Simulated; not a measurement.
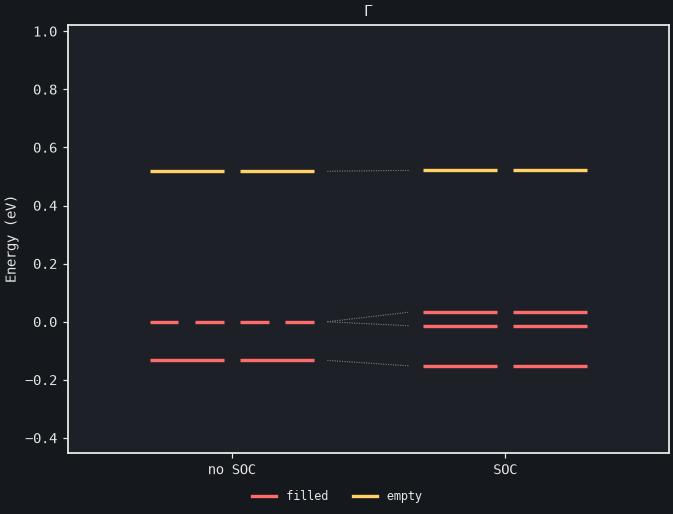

Levels at Γ, each bar one state with spin counted. Zero is the valence top without spin-orbit coupling, and the two sets are aligned on the mean of the six top valence states at Γ.

System: In₃GaP₄ (ordered alloy on zincblende lattice), space group R3m, 8 atoms in the primitive cell, relaxed with r2SCAN; a = 4.098 Å, c = 40.248 Å (hexagonal axes). Run without spin-orbit coupling: PBE, built-in PAW set, 8×8×8 k mesh, 420 eV cutoff, Fermi-Dirac smearing of 0.02 eV. Run with it: PBE, built-in PAW set, 8×8×8 k mesh, 420 eV cutoff, Fermi-Dirac smearing of 0.02 eV. Neither carries moments.

Question: How does spin-orbit coupling change the valence top at Γ?

Answer: Without it a twofold level lies 0.133 eV above a single one. The coupling mixes them into three pairs, the lower two 0.047 and 0.185 eV under the top one.

Question: What happens to the direct gaps?

Answer: The vertical gap goes from 0.52 to 0.49 eV at Γ.

Question: And the smallest gap over all k points computed?

Answer: It narrows from 0.52 eV (valence top at Γ, conduction bottom at Γ) to 0.49 eV.

LDA, GGA and most meta-GGA functionals understate gaps. The cell was built by a generator and needn't be a form met in nature.

Cost: of two timed runs behind this (inputs of 8 atoms), the shorter took 9.6 s of wall time and the longer 53 s, on 4 threads of Intel Xeon 6975P-C (Granite Rapids). Of these: PBE band structure, 9.6 s. Launch command: `dft run input.yaml --threads 4 --pin off --max-ram 6451MiB --backend cpu --events-out ev --progress --plain --runs-dir out`. The hosts were shared with other jobs. The program was a development build.
